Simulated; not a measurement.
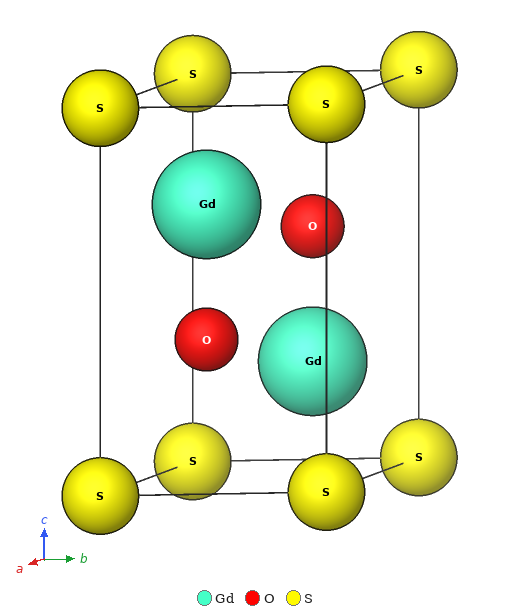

Shown here is a spheres-only view of the crystal, taken slightly off an axis. One conventional unit cell is framed, with atoms on its boundary repeated.

Gd$_{2}$SO$_{2}$, space group P-3m1 (No. 164), a = 3.88 Å, b = 3.88 Å, c = 6.71 Å, α = 90.00°, β = 90.00°, γ = 120.00°.

Method used: unnamed code, DFT PBE+U, scalar-relativistic, plane waves, PAW. It ran with plane waves to 420 eV, a 6×6×4 mesh of k-points, Gaussian smearing of 0.05 eV, U_eff = 6.00 eV on Gd f, collinear spins. The state is ferromagnetic, in a cell of 5 atoms.

Question: Metal or not?

Answer: A semiconductor at this level, with a gap of 2.71 eV on the k-mesh (the true edges may lie between mesh points, so the gap can be somewhat smaller).

Question: State the hydrostatic pressure.

Answer: The computed pressure is 0.0 GPa, close to zero.

The structure comes from a structure type known for this compound. The cell was then strained or its atoms displaced on purpose. A calculation with the program used it as input.

The PBE+U single point behind this (5 atoms in its input) needed 7.1 s on 4 threads of Arm Neoverse V1, with a peak memory of 0.57 GiB. Command: `dft run input.yaml --threads 4 --pin off --max-ram 8192MiB --backend cpu --events-out ev --progress --plain --runs-dir out`. The host was shared, and the program was a development build.
